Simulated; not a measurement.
# Run report: InGa3As4, geometry relaxation (part 2 of 2)

Continued. System: InGa3As4 (16 atoms in the cell). Method: DFT PBEsol, scalar-relativistic, plane waves, PAW, no spin polarisation; cutoff 420 eV, 6×6×6 k-mesh, Gaussian smearing of 0.01 eV. The structure was built on a prototype by a generator; it need not be a known phase.

Geometry of the input (Å; fractional positions):
```
-5.7714  5.7714  0.0000
-5.7746  -0.0032  5.7783
0.0032  5.7746  5.7783
In -0.0005  0.0005  0.0005
In 0.4995  0.0005  0.0005
Ga 0.0001  0.4990  0.0008
Ga 0.0001  0.0008  0.4990
Ga 0.5001  0.4990  0.0008
Ga 0.5001  0.0008  0.4990
Ga -0.0000  0.5000  0.5000
Ga 0.5000  0.5000  0.5000
As 0.8699  0.8700  0.3903
As 0.3699  0.8700  0.3903
As 0.8749  0.3751  0.3751
As 0.8856  0.8644  0.8644
As 0.3749  0.3751  0.3751
As 0.3856  0.8644  0.8644
As 0.8699  0.3903  0.8700
As 0.3699  0.3903  0.8700
```

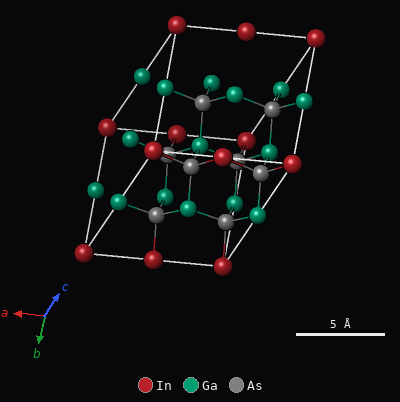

*The geometry at step 3 of the log (ball-and-stick view of the reduced cell, seen at an oblique angle).*

## What the program printed, continued
```
--- Forces (eV/Å), atoms counted from 1 ---
  atom   1  In     0.00000000     0.00000000     0.00433514
  atom   2  In     0.00000000     0.00000000     0.00433514
  atom   3  Ga     0.00106855     0.00106855    -0.00038410
  atom   4  Ga    -0.00106855    -0.00106855    -0.00038410
  atom   5  Ga     0.00106855     0.00106855    -0.00038410
  atom   6  Ga    -0.00106855    -0.00106855    -0.00038410
  atom   7  Ga     0.00000000     0.00000000    -0.00301462
  atom   8  Ga     0.00000000     0.00000000    -0.00301462
  atom   9  As    -0.00200284    -0.00200284    -0.00076258
  atom  10  As    -0.00200284    -0.00200284    -0.00076258
  atom  11  As    -0.00000000    -0.00000000    -0.00113050
  atom  12  As    -0.00000000    -0.00000000     0.00210367
  atom  13  As    -0.00000000    -0.00000000    -0.00113050
  atom  14  As    -0.00000000    -0.00000000     0.00210367
  atom  15  As     0.00200284     0.00200284    -0.00076258
  atom  16  As     0.00200284     0.00200284    -0.00076258
  max |Σ_I F_I| component: 6.52e-7 eV/Å
--- Stress (GPa, compression-positive) ---
        0.007268      -0.001537       0.000000
       -0.001537       0.007268       0.000000
        0.000000       0.000000       0.006956
  P = ⅓ Tr σ = 0.0072 GPa (0.072 kbar)
--- Band table (eV; the first three rows and the last of 46) ---
  k-point 0: bands = ["-27.4199", "-27.4198", "-27.4196", "-27.4196", "-27.4196", "-27.4189", "-27.4124", "-27.4121", "-27.4120", "-27.4118", "-27.2705", "-27.2699", "-27.2697", "-27.2697", "-27.2697", "-27.2694", "-27.2693", "-27.2692", "-27.2640", "-27.2637", "-27.2635", "-27.2632", "-27.2578", "-27.2576", "-27.2576", "-27.2574", "-27.2574", "-27.2572", "-27.2572", "-27.2570", "-27.1141", "-27.1141", "-27.1115", "-27.1112", "-27.1054", "-27.1052", "-27.0977", "-27.0975", "-27.0974", "-27.0965", "-7.0253", "-7.0251", "-7.0244", "-7.0007", "-6.9945", "-6.9922", "-6.9732", "-6.9413", "-6.9331", "-6.9258", "-6.9252", "-6.9188", "-6.9156", "-6.9147", "-6.9084", "-6.9075", "-6.9038", "-6.8961", "-6.8938", "-6.8886", "-6.8862", "-6.8844", "-6.8705", "-6.8638", "-6.8606", "-6.8604", "-6.8570", "-6.8562", "-6.8560", "-6.8486", "-6.5016", "-6.4783", "-6.4298", "-6.4073", "-6.3731", "-6.3682", "-6.2967", "-6.2847", "-6.2692", "-6.2614", "-4.6129", "-2.9533", "-2.9515", "-2.9346", "-2.9293", "-2.2595", "-2.2484", "-2.2400", "1.0743", "1.1890", "1.2597", "1.3790", "1.3863", "1.6535", "1.8529", "5.2114", "5.2675", "5.2707", "5.2731", "5.2870", "5.3393", "6.5810", "6.5999", "6.7264", "6.7449", "6.7760", "6.8158", "6.9152", "6.9552", "7.8137", "7.8398", "7.8853", "7.9444", "8.5461", "8.6422", "8.8044", "8.9034", "9.2600", "9.2642", "9.3094", "9.5079", "9.5978", "9.6306", "11.5671", "11.5751", "11.5872", "12.2850", "12.3297", "12.4653", "12.4678", "12.5012", "12.5408", "12.6044", "12.6703", "15.1070"]
  k-point 1: bands = ["-27.4199", "-27.4198", "-27.4196", "-27.4196", "-27.4196", "-27.4189", "-27.4124", "-27.4121", "-27.4120", "-27.4118", "-27.2704", "-27.2699", "-27.2697", "-27.2697", "-27.2697", "-27.2694", "-27.2693", "-27.2692", "-27.2640", "-27.2637", "-27.2635", "-27.2632", "-27.2577", "-27.2576", "-27.2575", "-27.2574", "-27.2574", "-27.2572", "-27.2572", "-27.2570", "-27.1141", "-27.1141", "-27.1115", "-27.1112", "-27.1054", "-27.1052", "-27.0977", "-27.0975", "-27.0974", "-27.0965", "-7.0235", "-7.0232", "-7.0227", "-7.0002", "-6.9943", "-6.9904", "-6.9733", "-6.9404", "-6.9341", "-6.9255", "-6.9254", "-6.9176", "-6.9156", "-6.9150", "-6.9106", "-6.9070", "-6.9044", "-6.8968", "-6.8932", "-6.8882", "-6.8867", "-6.8857", "-6.8701", "-6.8636", "-6.8615", "-6.8605", "-6.8575", "-6.8569", "-6.8556", "-6.8491", "-6.5019", "-6.4799", "-6.4309", "-6.4089", "-6.3729", "-6.3685", "-6.2968", "-6.2848", "-6.2693", "-6.2617", "-4.5343", "-3.1206", "-2.9252", "-2.9045", "-2.9040", "-2.3213", "-2.3134", "-2.3079", "1.1939", "1.3098", "1.3487", "1.4539", "1.5392", "1.8890", "1.9576", "5.0300", "5.0448", "5.0633", "5.3280", "5.3453", "5.3810", "6.0544", "6.1150", "6.3239", "6.5315", "6.6066", "6.6371", "6.7295", "6.7865", "6.8960", "7.7559", "7.8429", "8.5922", "8.9749", "9.1083", "9.2753", "9.2756", "9.4858", "9.5251", "9.6277", "9.9518", "9.9715", "10.0098", "11.6617", "11.7210", "11.7375", "12.1675", "12.2096", "12.2904", "12.5176", "12.6013", "12.6427", "12.8060", "12.8748", "15.1738"]
  k-point 2: bands = ["-27.4199", "-27.4198", "-27.4196", "-27.4196", "-27.4196", "-27.4189", "-27.4124", "-27.4121", "-27.4120", "-27.4118", "-27.2704", "-27.2700", "-27.2697", "-27.2697", "-27.2696", "-27.2694", "-27.2693", "-27.2693", "-27.2639", "-27.2636", "-27.2636", "-27.2633", "-27.2577", "-27.2576", "-27.2575", "-27.2574", "-27.2574", "-27.2573", "-27.2572", "-27.2571", "-27.1141", "-27.1141", "-27.1115", "-27.1112", "-27.1054", "-27.1052", "-27.0977", "-27.0975", "-27.0974", "-27.0965", "-7.0197", "-7.0192", "-7.0192", "-6.9993", "-6.9942", "-6.9868", "-6.9741", "-6.9385", "-6.9362", "-6.9262", "-6.9249", "-6.9175", "-6.9148", "-6.9143", "-6.9133", "-6.9063", "-6.9061", "-6.8987", "-6.8920", "-6.8887", "-6.8876", "-6.8872", "-6.8690", "-6.8639", "-6.8631", "-6.8607", "-6.8586", "-6.8584", "-6.8545", "-6.8505", "-6.5026", "-6.4833", "-6.4330", "-6.4120", "-6.3727", "-6.3690", "-6.2971", "-6.2850", "-6.2695", "-6.2621", "-4.3071", "-3.5140", "-2.8453", "-2.8194", "-2.8187", "-2.4671", "-2.4656", "-2.4624", "1.4378", "1.5271", "1.5406", "1.6179", "1.8005", "2.1933", "2.6722", "4.6816", "4.6951", "4.7158", "5.0809", "5.2268", "5.4378", "5.4397", "5.5404", "5.5510", "5.5796", "6.2603", "6.2706", "6.4073", "6.9255", "6.9733", "7.5295", "7.6151", "8.7637", "9.3213", "9.5699", "9.5744", "9.6476", "10.0898", "10.1861", "10.2365", "11.0386", "11.0489", "11.0694", "12.0132", "12.0508", "12.0936", "12.1343", "12.2947", "12.3658", "12.5856", "12.6237", "13.4226", "13.5680", "13.6519", "14.4898"]
  k-point 45: bands = ["-27.4197", "-27.4197", "-27.4196", "-27.4196", "-27.4193", "-27.4193", "-27.4122", "-27.4122", "-27.4119", "-27.4119", "-27.2700", "-27.2700", "-27.2696", "-27.2696", "-27.2695", "-27.2695", "-27.2695", "-27.2695", "-27.2638", "-27.2638", "-27.2635", "-27.2635", "-27.2576", "-27.2576", "-27.2575", "-27.2575", "-27.2573", "-27.2573", "-27.2572", "-27.2572", "-27.1141", "-27.1141", "-27.1113", "-27.1113", "-27.1053", "-27.1053", "-27.0976", "-27.0976", "-27.0969", "-27.0969", "-7.0152", "-7.0152", "-7.0067", "-7.0067", "-6.9896", "-6.9896", "-6.9613", "-6.9613", "-6.9261", "-6.9261", "-6.9223", "-6.9223", "-6.9143", "-6.9143", "-6.9101", "-6.9101", "-6.9035", "-6.9035", "-6.8914", "-6.8914", "-6.8890", "-6.8890", "-6.8656", "-6.8656", "-6.8621", "-6.8621", "-6.8593", "-6.8593", "-6.8548", "-6.8548", "-6.4807", "-6.4807", "-6.4223", "-6.4223", "-6.3846", "-6.3846", "-6.2835", "-6.2835", "-6.2757", "-6.2757", "-3.7667", "-3.7667", "-3.2518", "-3.2518", "-2.5785", "-2.5785", "-2.3968", "-2.3968", "1.5139", "1.5139", "1.8315", "1.8315", "2.7716", "2.7716", "3.6427", "3.6427", "4.1961", "4.1961", "4.4962", "4.4962", "5.3548", "5.3548", "5.5739", "5.5739", "5.7325", "5.7325", "6.0596", "6.0596", "6.2649", "6.2649", "7.0342", "7.0342", "10.1430", "10.1430", "10.4846", "10.4846", "10.6383", "10.6383", "11.2502", "11.2502", "11.3841", "11.3841", "11.5985", "11.5985", "12.0943", "12.0943", "12.8439", "12.8439", "13.0198", "13.0198", "13.0549", "13.0549", "13.3313", "13.3313", "13.4532"]
--- Relaxed structure (3 steps of the walk, 3 accepted, 1 SCFs on fresh bases) ---
  F+E_penalty+E_count = -72018.47727533 eV   max|allowed force component| = 4.335e-3 eV/Å   (the final SCF, on the basis selected at the relaxed cell)
  cell:  # Å, volume = 384.3229 Å³
    - [-5.760972354147091, 5.760972354147091, 5.251855267236225e-19]
    - [-5.766215479846378, -0.005243125699286399, 5.7794283509487405]
    - [0.005243125699286399, 5.766215479846378, 5.7794283509487405]
  atoms:
    - { symbol: In, position: [-0.0006218840994820275, 0.0006218840994820464, 0.0006218840994820464] }
    - { symbol: In, position: [0.49937811590051806, 0.0006218840994820464, 0.0006218840994820464] }
    - { symbol: Ga, position: [6.642848224341913e-5, 0.49963337075232384, 0.00023377228318924304] }
    - { symbol: Ga, position: [6.642848224341913e-5, 0.00023377228318924304, 0.49963337075232384] }
    - { symbol: Ga, position: [0.5000664284822435, 0.49963337075232384, 0.00023377228318921528] }
    - { symbol: Ga, position: [0.5000664284822435, 0.00023377228318921528, 0.49963337075232384] }
    - { symbol: Ga, position: [-0.00023402908684649892, 0.5002340290868464, 0.5002340290868464] }
    - { symbol: Ga, position: [0.49976597091315356, 0.5002340290868463, 0.5002340290868466] }
    - { symbol: As, position: [0.870220411437265, 0.870259129173846, 0.38930004795162376] }
    - { symbol: As, position: [0.37022041143726503, 0.870259129173846, 0.38930004795162376] }
    - { symbol: As, position: [0.8749217922817871, 0.37507820771821326, 0.37507820771821326] }
    - { symbol: As, position: [0.8853604411655235, 0.8646395588344761, 0.8646395588344765] }
    - { symbol: As, position: [0.3749217922817868, 0.37507820771821326, 0.37507820771821326] }
    - { symbol: As, position: [0.3853604411655235, 0.8646395588344763, 0.8646395588344763] }
    - { symbol: As, position: [0.870220411437265, 0.3893000479516239, 0.8702591291738458] }
    - { symbol: As, position: [0.37022041143726503, 0.38930004795162376, 0.870259129173846] }
```

## Trajectory as extended XYZ (Å, eV, eV/Å), 4 frames, from step=1 to step=4
```
16
Lattice="-5.7714 5.7714 0.0000 -5.7746 -0.0032 5.7783 0.0032 5.7746 5.7783" Properties=species:S:1:pos:R:3:forces:R:3 step=1 energy=-72018.47473 pressure_GPa=-0.19
In    0.0000    0.0000    0.0055    0.0000   0.0000   0.0345
In   -2.8857    2.8857    0.0055    0.0000   0.0000   0.0345
Ga   -2.8820    0.0037    2.8880   -0.0357  -0.0357   0.0057
Ga   -0.0037    2.8820    2.8880    0.0357   0.0357   0.0057
Ga   -5.7677    2.8894    2.8880   -0.0357  -0.0357   0.0057
Ga   -2.8894    5.7677    2.8880    0.0357   0.0357   0.0057
Ga   -2.8857    2.8857    5.7783    0.0000   0.0000   0.0253
Ga   -5.7714    5.7714    5.7783    0.0000   0.0000   0.0253
As  -10.0430    7.2711    7.2821   -0.0491  -0.0491  -0.0507
As   -7.1573    4.3855    7.2821   -0.0491  -0.0491  -0.0507
As   -7.2142    7.2142    4.3350    0.0000   0.0000   0.0049
As  -10.0999   10.0999    9.9891    0.0000   0.0000   0.0253
As   -4.3285    4.3285    4.3350    0.0000   0.0000   0.0049
As   -7.2142    7.2142    9.9891    0.0000   0.0000   0.0253
As   -7.2711   10.0430    7.2821    0.0491   0.0491  -0.0507
As   -4.3855    7.1573    7.2821    0.0491   0.0491  -0.0507
16
Lattice="-5.7573 5.7573 0.0000 -5.7638 -0.0066 5.7792 0.0066 5.7638 5.7792" Properties=species:S:1:pos:R:3:forces:R:3 step=2 energy=-72018.47634 pressure_GPa=0.08
In    0.0000    0.0000    0.0083    0.0000   0.0000  -0.0237
In   -2.8786    2.8786    0.0083    0.0000   0.0000  -0.0237
Ga   -2.8804   -0.0017    2.8885   -0.0001  -0.0001   0.0053
Ga    0.0017    2.8804    2.8885    0.0001   0.0001   0.0053
Ga   -5.7590    2.8769    2.8885   -0.0001  -0.0001   0.0053
Ga   -2.8769    5.7590    2.8885    0.0001   0.0001   0.0053
Ga   -2.8786    2.8786    5.7838    0.0000   0.0000  -0.0158
Ga   -5.7573    5.7573    5.7838    0.0000   0.0000  -0.0158
As  -10.0271    7.2446    7.2762    0.0421   0.0421   0.0370
As   -7.1485    4.3660    7.2762    0.0421   0.0421   0.0370
As   -7.1966    7.1966    4.3344    0.0000   0.0000   0.0112
As  -10.0752   10.0752    9.9980    0.0000   0.0000  -0.0562
As   -4.3179    4.3179    4.3344    0.0000   0.0000   0.0112
As   -7.1966    7.1966    9.9980    0.0000   0.0000  -0.0562
As   -7.2446   10.0271    7.2762   -0.0421  -0.0421   0.0370
As   -4.3660    7.1485    7.2762   -0.0421  -0.0421   0.0370
16
Lattice="-5.7610 5.7610 0.0000 -5.7662 -0.0052 5.7794 0.0052 5.7662 5.7794" Properties=species:S:1:pos:R:3:forces:R:3 step=3 energy=-72018.47746 pressure_GPa=0.01
In    0.0000    0.0000    0.0072    0.0000   0.0000   0.0043
In   -2.8805    2.8805    0.0072    0.0000   0.0000   0.0043
Ga   -2.8814   -0.0009    2.8889    0.0011   0.0011  -0.0004
Ga    0.0009    2.8814    2.8889   -0.0011  -0.0011  -0.0004
Ga   -5.7619    2.8796    2.8889    0.0011   0.0011  -0.0004
Ga   -2.8796    5.7619    2.8889   -0.0011  -0.0011  -0.0004
Ga   -2.8805    2.8805    5.7821    0.0000   0.0000  -0.0030
Ga   -5.7610    5.7610    5.7821    0.0000   0.0000  -0.0030
As  -10.0294    7.2535    7.2795   -0.0020  -0.0020  -0.0008
As   -7.1489    4.3731    7.2795   -0.0020  -0.0020  -0.0008
As   -7.2012    7.2012    4.3355    0.0000   0.0000  -0.0011
As  -10.0817   10.0817    9.9942    0.0000   0.0000   0.0021
As   -4.3207    4.3207    4.3355    0.0000   0.0000  -0.0011
As   -7.2012    7.2012    9.9942    0.0000   0.0000   0.0021
As   -7.2535   10.0294    7.2795    0.0020   0.0020  -0.0008
As   -4.3731    7.1489    7.2795    0.0020   0.0020  -0.0008
16
Lattice="-5.7610 5.7610 0.0000 -5.7662 -0.0052 5.7794 0.0052 5.7662 5.7794" Properties=species:S:1:pos:R:3:forces:R:3 step=4 energy=-72018.47727 pressure_GPa=0.01
In    0.0000    0.0000    0.0072    0.0000   0.0000   0.0043
In   -2.8805    2.8805    0.0072    0.0000   0.0000   0.0043
Ga   -2.8814   -0.0009    2.8889    0.0011   0.0011  -0.0004
Ga    0.0009    2.8814    2.8889   -0.0011  -0.0011  -0.0004
Ga   -5.7619    2.8796    2.8889    0.0011   0.0011  -0.0004
Ga   -2.8796    5.7619    2.8889   -0.0011  -0.0011  -0.0004
Ga   -2.8805    2.8805    5.7821    0.0000   0.0000  -0.0030
Ga   -5.7610    5.7610    5.7821    0.0000   0.0000  -0.0030
As  -10.0294    7.2535    7.2795   -0.0020  -0.0020  -0.0008
As   -7.1489    4.3731    7.2795   -0.0020  -0.0020  -0.0008
As   -7.2012    7.2012    4.3355    0.0000   0.0000  -0.0011
As  -10.0817   10.0817    9.9942    0.0000   0.0000   0.0021
As   -4.3207    4.3207    4.3355    0.0000   0.0000  -0.0011
As   -7.2012    7.2012    9.9942    0.0000   0.0000   0.0021
As   -7.2535   10.0294    7.2795    0.0020   0.0020  -0.0008
As   -4.3731    7.1489    7.2795    0.0020   0.0020  -0.0008
```

## Results in brief

```tsv
quantity	value
outcome	converged
space group (tolerance 0.01 Å)	Amm2 (38)
electrons treated	224
free energy	−72018.4773 eV
Fermi energy	7.915 eV
gap on the k-point mesh	0.06 eV
pressure	0.01 GPa
final volume	384.32 Å³
largest force (length of the vector) at the end	0.004 eV/Å
final cell	a = 8.147 Å, b = 8.164 Å, c = 8.164 Å, α = 59.98°, β = 60.07°, γ = 60.07°
hardware	4 threads of Intel Xeon (Sapphire Rapids), 64 GiB of memory available, shared host
wall time	3.6 min (CPU time 14 min)
peak memory	2.4 GiB
```
